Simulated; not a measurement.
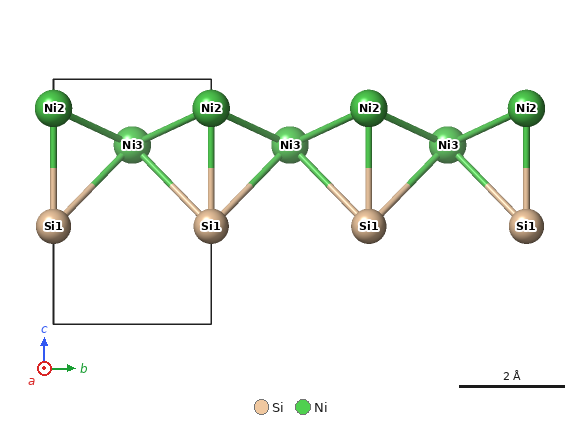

Starting structure of crystalline SiNi₂ (a generated structure, set up in P4mm) (coarse preliminary run). Style: ball-and-stick. Shown: the cell of the calculation, repeated 1 × 3 × 1 with one cell outlined, along the a axis.

Method: DFT PBE, scalar-relativistic, plane waves, PAW.

Input
```yaml
crystal:
  lattice:
    - [3.0159787, 0.0, 0.0]
    - [0.0, 3.0159787, 0.0]
    - [0.0, 0.0, 4.68322274]
  atoms:
    - { symbol: Si, position: [0.0, 0.0, 0.39981386] }
    - { symbol: Ni, position: [0.0, 0.0, 0.88133476], spin: 2.0 }
    - { symbol: Ni, position: [0.5, 0.5, 0.73180537], spin: 2.0 }
basis:
  ecutwfc: 420
kpoints:
  mp_grid: { grid: [6, 6, 4] }
hamiltonian:
  xc: pbe
scf:
  occupations: { method: gaussian, width: 0.1 }
  lower_state_search: "off"
output:
  forces: true
  stress: true
  eigenvalues: true
  populations: true
magnetization:
  spin_polarized: true
relax:
  adjacent_minimum: "off"
  f_tol: 0.04
  max_steps: 70
  cell: { stress_tol: 0.4 }
```

Command:
```bash
dft run input.yaml --threads 1 --pin off --max-ram 2560MiB --backend cpu --events-out ev --progress --plain --runs-dir out
```

**What does the optimiser find from here?**

The atom that moves furthest relative to the cell is Ni2 (0.54 Å along +c). Largest moves by element: Ni 0.54 Å, Si 0.11 Å. The drawn cell changes as follows: a = b 3.016 → 2.565 Å (−15.0 %), c 4.683 → 5.497 Å (+17.4 %); the volume changes by −15.1 %. Among the contacts that change: Si1–Ni2 2.255 → 3.294 Å, Si1–Si1 3.016 → 2.565 Å, Ni2–Ni3 2.245 → 2.546 Å, Si1–Ni3 2.639 → 2.358 Å. Near contacts open, among them: Si1–Ni2 (2.26 → 3.29 Å). Among the angles between lasting bonds that change: Ni3–Ni2–Ni3 143.6° → 90.9°, Si1–Ni2–Ni3 108.2° → 134.6°, Ni3–Ni2–Ni3 84.4° → 60.5°. The space group stays P4mm (No. 99). The energy falls by 540 meV per atom in 10 accepted moves (12 points after the start). Largest force component: 2.5 eV/Å at the start, 0.012 eV/Å at the end. Pressure: 2.43 GPa at the start and 0.18 GPa at the end. At 2 points the geometry stayed and the basis and grid were re-selected for the new cell (energy shift of 5.1 meV per atom at most each time). The program noted that the starting moments weren't kept. Cost: 51 s on 1 thread of AMD EPYC 9R45 96-Core Processor (Zen 5), on a shared host, peak memory 0.41 GiB.

Final geometry:

```
CELL_PARAMETERS angstrom
2.56501 0.00000 0.00000
0.00000 2.56501 0.00000
0.00000 0.00000 5.49739
ATOMIC_POSITIONS crystal
Si 0.00000 0.00000 0.37982
Ni 0.00000 0.00000 0.97908
Ni 0.50000 0.50000 0.65405
```

The end point in the same view:

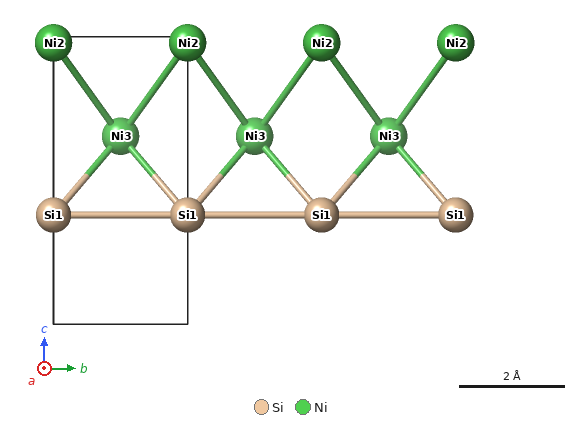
